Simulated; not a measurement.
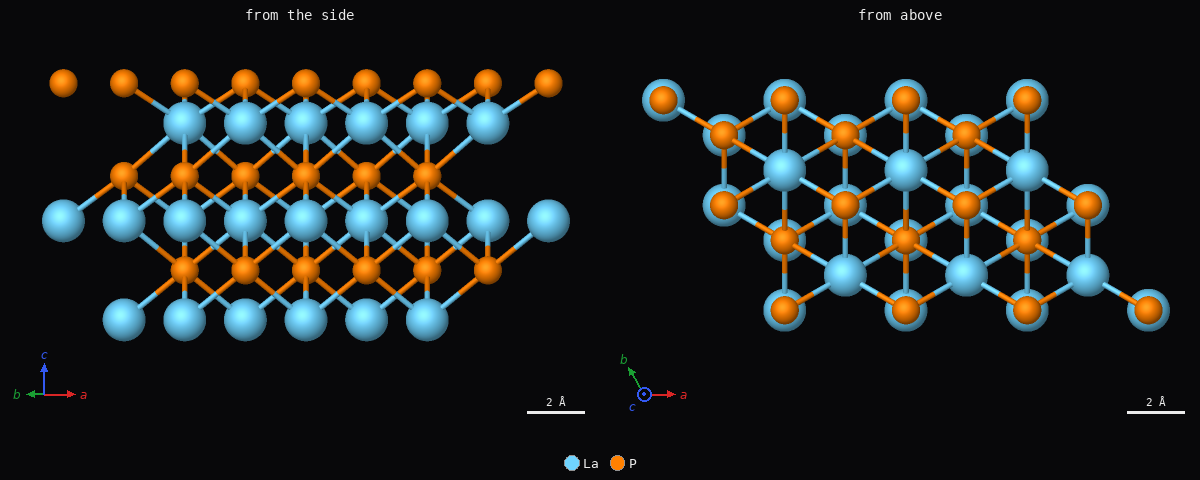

A ball-and-stick picture of a periodic slab, seen from the side and from above. The surface normal points up in side views; the vacuum is left out. 3×2 cells are drawn in the plane, with atoms at the edges repeated.

The cell holds 3 La, 3 P. The slab was cut from bulk LaP (Fm-3m).

Are the two faces alike, and what ends them?

The top face ends in P, the bottom face in La. The faces differ, so the slab can carry a dipole.

What is its extent along the surface normal?

About 8 Å from the lowest to the highest atom.

What is the stacking of atomic planes, top to bottom?

Six planes: P / La / P / La / P / La.

Index the surface.

(1 1 1).

All computed values are from DFT PBE, scalar-relativistic, plane waves, PAW. Settings: a basis cut at 420 eV, a 9×9×1 sampling of the Brillouin zone, Gaussian smearing of 0.1 eV, no spin polarisation.

How much energy takes an electron from the Fermi level to the vacuum on each side?

6.18 eV at the top and 3.21 eV at the bottom.

The cell started as a structure type filled with these elements by a generator (whether the compound takes this form wasn't checked); a slab was cut from it. The atoms were relaxed in a fixed cell with DFT PBE, scalar-relativistic, plane waves, PAW, but for three held in place.

Some atoms were held in place while the others relaxed, and force components of up to 1.3 eV/Å remain on the held ones.

Time and hardware: the PBE relaxation behind this (6 atoms in its input) took 53 s on 2 threads of Arm Neoverse V1, with a peak memory of 0.6 GiB. The command was `dft run input.yaml --threads 2 --pin off --max-ram 5632MiB --backend cpu --events-out ev --progress --plain --runs-dir out`. The host was shared, so the time is rough. The program was a development build.
